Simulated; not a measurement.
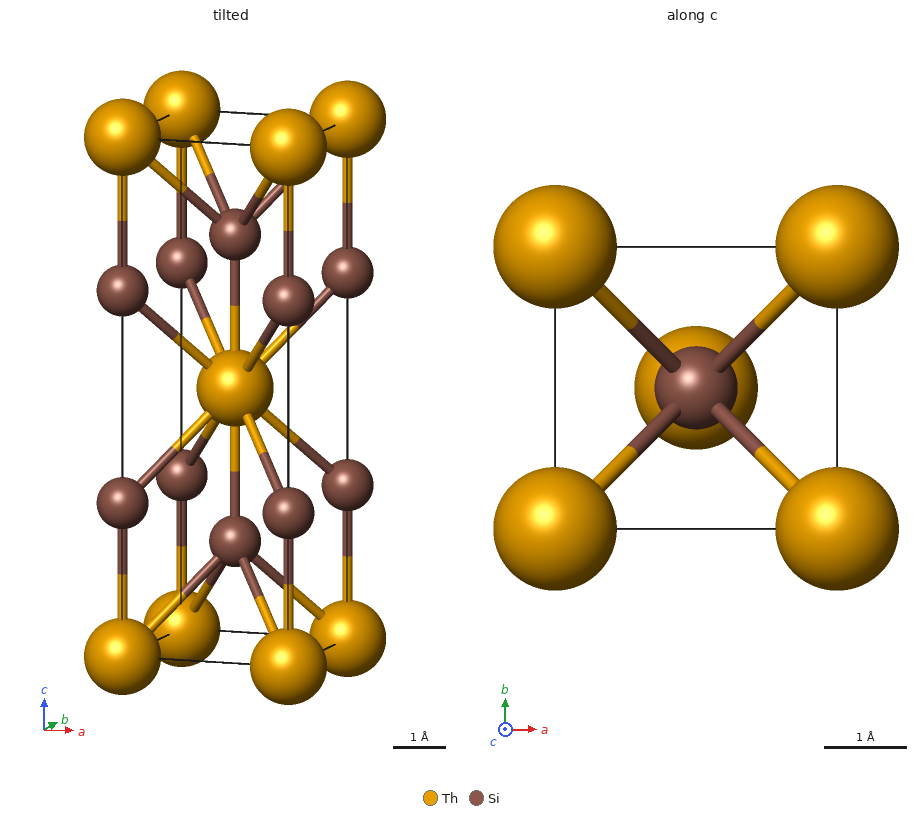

Crystal structure, ball-and-stick style, seen slightly off an axis and along the c axis. Atoms at the boundary of the conventional unit cell (the box) are drawn once for each face, edge or corner they touch.

ThSi2, space group I4/mmm (No. 139), a = 3.449 Å, b = 3.449 Å, c = 10.316 Å, α = 90.00°, β = 90.00°, γ = 90.00°. The starting point was a structure type filled with these elements by a generator (whether the compound takes this form wasn't checked). Earlier steps of the study may have refined or changed the cell and positions. The program was used for an electronic-structure calculation on it.

This one geometry was computed with an electronic-structure code (DFT, plane waves, PAW) at four levels of theory: r2SCAN, PBEsol, PBE with spin-orbit coupling and LDA.

**Which level gives the highest pressure at this volume, and what does that say about its equilibrium volume?**

Highest: r2SCAN (0.3 GPa) and PBE with spin-orbit coupling (-0.1 GPa), which points to the largest equilibrium volume. Lowest, with the smallest volume: LDA (-4.6 GPa). Levels within 0.5 GPa of each other can't be told apart.

**How does the band gap change with the level of theory?**

All levels give a metal.

**Collect the results in a table.**

| level | cutoff (eV) | k-mesh of the run's cell | gap (eV) | pressure (GPa) |
| --- | --- | --- | --- | --- |
| r2SCAN | 500 | 14×14×14 | metal | 0.3 |
| PBEsol | 420 | 14×14×14 | metal | -3.1 |
| PBE with spin-orbit coupling | 420 | 14×14×14 | metal | -0.1 |
| LDA | 420 | 14×14×14 | metal | -4.6 |

Gaps are taken on the k-mesh or band path of each run.

Wall time of the runs with 3 atoms in the input: PBEsol single point, 8.3 s; LDA single point, 8.5 s; r2SCAN single point, 24 s; PBE single point with spin-orbit coupling, 79 s. They ran on 2 threads of Arm Neoverse V1. Launch command: `dft run input.yaml --threads 2 --pin off --max-ram 3072MiB --backend cpu --events-out ev --progress --plain --runs-dir out`. The times give a sense of scale, and aren't a controlled comparison. The hosts were shared, and the program was a development build.
